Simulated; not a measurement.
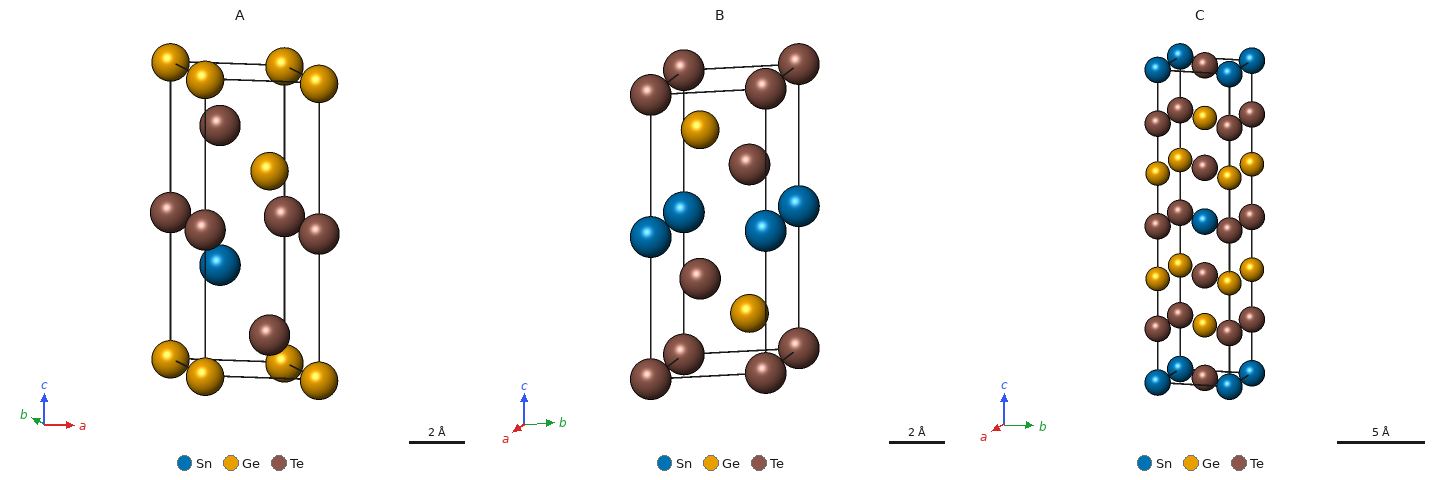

Three structures of SnGe₂Te₃, each relaxed to rest (conventional cells in solid outline, small ones repeated, each panel with its own scale). Method: DFT PBE, scalar-relativistic, plane waves, PAW, without spin polarisation.

**What are the structures shown?**

A: 6 atoms a cell on a primitive hexagonal lattice, P3m1; B: 6 atoms a cell on a primitive hexagonal lattice, P-3m1; C: 12 atoms a cell on a body-centred tetragonal lattice, I4/mmm.

**Which of these is lowest in energy, and how far above it do the others lie?**

A, then B (+13 meV/atom) and C (+28 meV/atom), energies at zero smearing.

**Collect the results in a table.**

| panel | structure | E − E(lowest) (meV/atom) | volume (Å³/atom) | gap (eV) |
| --- | --- | --- | --- | --- |
| A | P3m1 | 0 | 29.9 | 0.52 |
| B | P-3m1 | 13 | 29.0 | 0.27 |
| C | I4/mmm | 28 | 29.2 | 0.24 |

Some of these may be structure types tried for this composition rather than known phases, and the most stable form need not be among them. Gaps are taken on the k-mesh, the band path or extra points of each run.

Run times: 3 timed runs behind this (PBE cell relaxation; inputs of 6 atoms) took 4.3 to 14 min of wall time each, on one thread of AMD EPYC (Zen 3). Launch command: `dft run input.yaml --threads 1 --pin off --max-ram 2560MiB --backend cpu --events-out ev --progress --plain --runs-dir out`. The hosts were shared, so the times are rough. The program was a development build.
